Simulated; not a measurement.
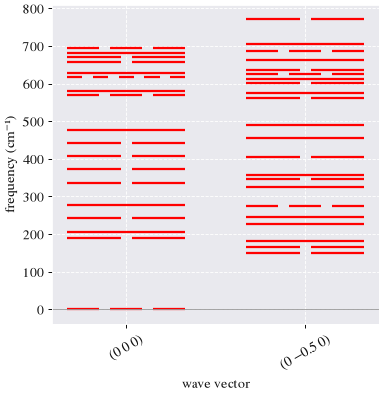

The picture above shows the phonon frequencies at several wave vectors (in fractions of the reciprocal vectors of the given cell). Imaginary frequencies are drawn as negative.

How it was computed, with an electronic-structure code: harmonic phonon frequencies at the irreducible points of a q mesh with atoms at rest in the given cell, q in fractions of the reciprocal cell vectors, no long-range term at q = 0, imaginary frequencies are negative, the first points where there are many; plane waves with PAW datasets. Level: PBE, no spin polarisation.

### For which of these solids was it computed?
A. MgCd₃Te₄, P3m1 (No. 156), 35.8 Å³/atom
B. Al₂GaN₃, P31m (No. 157), 11.0 Å³/atom
C. AlGa₃P₄, P-4m2 (No. 115), 20.9 Å³/atom

B, Al₂GaN₃: modes from 0.0 to 778.4 cm⁻¹. The others give: AlGa₃P₄, modes from 0.0 to 441.5 cm⁻¹; MgCd₃Te₄, modes from 0.0 to 250.3 cm⁻¹.

For AlGa₃P₄, limits of the calculation: response not fully shown to be converged on the k mesh; vibrations at or below zero.

For MgCd₃Te₄, limits of the calculation: response not fully shown to be converged on the k mesh; vibrations at or below zero.

Time and hardware: 3 timed runs behind this (PBE phonon) took 8.4 to 22 min of wall time each, on 4 threads of various Intel Xeon processors. Launch command: `dft run input.yaml --threads 4 --pin off --max-ram 8192MiB --backend cpu --events-out ev --progress --plain --runs-dir out`. The hosts were shared, and the program was a development build.
